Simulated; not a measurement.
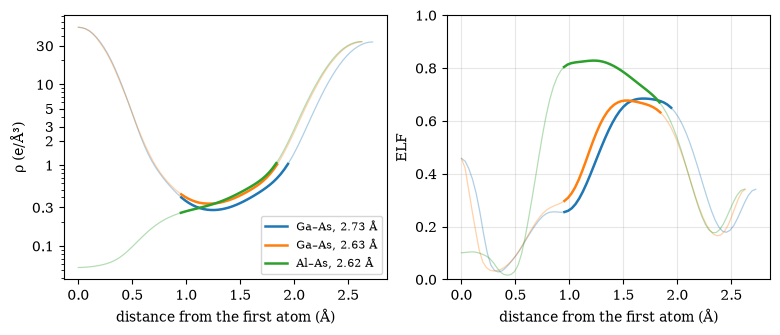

Figure 1: AlGaAs$_{2}$. Valence pseudo-density and electron localisation function along straight lines between neighbouring atoms. Thin, pale parts lie inside the atomic spheres.

Space group I4₁/amd; a structure from a database of computed crystals, not necessarily the ambient phase; started from the LiScO2-141 prototype, which need not be the ambient phase.

The calculation used an electronic-structure code, DFT, r2SCAN+rVV10, plane waves, PAW.

Core electrons are frozen (PAW), and the valence fields are smoothed inside the atomic spheres.

Question: What can be read from the curves?

Answer: Ga–As (2.73 Å): ρ at the midpoint is about 0.29 e/Å³; the ELF is about 0.55 at the midpoint.
Ga–As (2.63 Å): the density is about 0.35 e/Å³ at the midpoint; the ELF is about 0.60 at the midpoint.
Al–As (2.62 Å): ρ at the midpoint is about 0.35 e/Å³; the ELF peaks at about 0.85 between the atoms.

Timing: the r2SCAN+rVV10 relaxation behind this (8 atoms in its input) took 77 s of wall time on 2 threads of AMD EPYC 7R13 (Zen 3), with a peak memory of 1.5 GiB. The host was shared, and the program was a development build.
